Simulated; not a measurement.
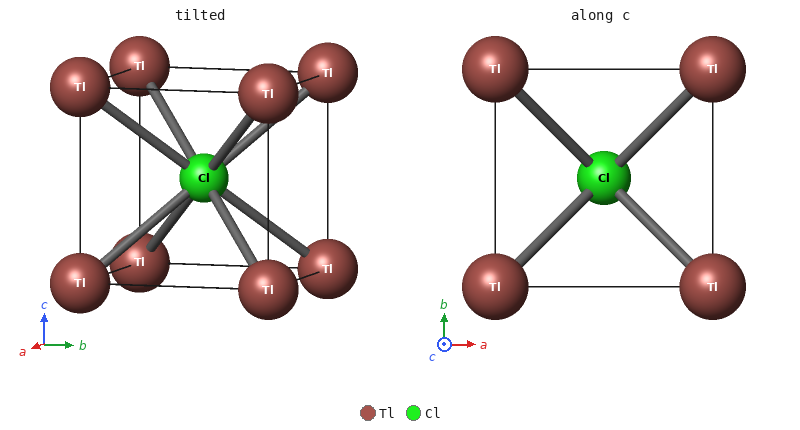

Shown here is a ball-and-stick view of the crystal, taken slightly off an axis and along the c axis. The conventional unit cell is drawn as a box.

TlCl, caesium chloride (CsCl, B2) type, space group Pm-3m (No. 221), a = 3.901 Å, b = 3.901 Å, c = 3.901 Å, α = 90.00°, β = 90.00°, γ = 90.00°. The cell started as a structure based on an entry of the Crystallography Open Database. Earlier steps of the study, as a rule a relaxation of our own, may have changed the cell and positions, so they can lie some per cent off the listed ones. The program was used for an electronic-structure calculation on it.

This one geometry was computed with an electronic-structure code (DFT, plane waves, PAW) at three levels of theory: PBE, r2SCAN and PBE with spin-orbit coupling.

### How does the band gap change with the level of theory?

PBE with spin-orbit coupling: a gap of 1.80 eV, indirect; PBE: a gap of 2.20 eV, direct; r2SCAN: a gap of 2.62 eV, direct.

### Collect the results in a table.

| level | cutoff (eV) | k-mesh of the run's cell | gap (eV) | pressure (GPa) |
| --- | --- | --- | --- | --- |
| PBE | 420 | 8×8×8 | 2.20 | 0.0 |
| r2SCAN | 500 | 8×8×8 | 2.62 | -1.2 |
| PBE with spin-orbit coupling | 420 | 8×8×8 | 1.80 | -0.2 |

Gaps are taken on the k-mesh, the band path or extra points of each run.

Wall time of the runs with 2 atoms in the input: PBE single point, 24 s; r2SCAN single point, 38 s; PBE single point with spin-orbit coupling, 46 s. They ran on one thread of Arm Neoverse N1. Launch command: `dft run input.yaml --threads 1 --pin off --max-ram 2560MiB --backend cpu --events-out ev --progress --plain --runs-dir out`. Each time covers all that its run computed. The hosts were shared with other jobs. The program was a development build.
